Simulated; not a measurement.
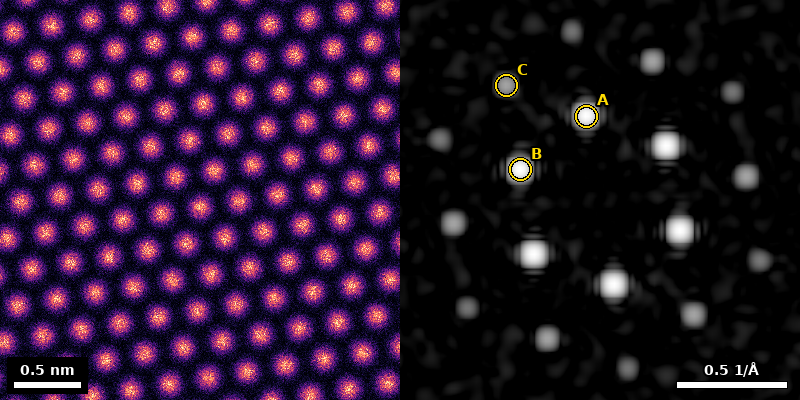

Dark-field STEM-like image of Zr (Im-3m, No. 229) along [111]. Simulated incoherent Z contrast: every atom adds Z^1.6 spread by a probe of 1.30 Å full width; channelling and multiple scattering are left out. Shot noise was added. Structure used: a calculation's starting geometry; the starting structure was generated, so it need not be a known form of this composition.

The right panel is the modulus of the image's Fourier transform on a logarithmic scale.

a = 3.596 Å, b = 3.596 Å, c = 3.596 Å, α = 90.00°, β = 90.00°, γ = 90.00°

Index the marked spots and give their plane spacings (the zone axis points at the viewer; indices equivalent by symmetry, or all signs reversed, are as good).

A: (-1 1 0), d = 2.54 Å; B: (-1 0 1), d = 2.54 Å; C: (-2 1 1), d = 1.47 Å. A and B enclose 60°, and every spot obeys the zone law hu + kv + lw = 0 for [111].

Time and hardware: the PBE single point behind this took 0.51 s of wall time on 2 threads (processor not recorded). The program was a development build.
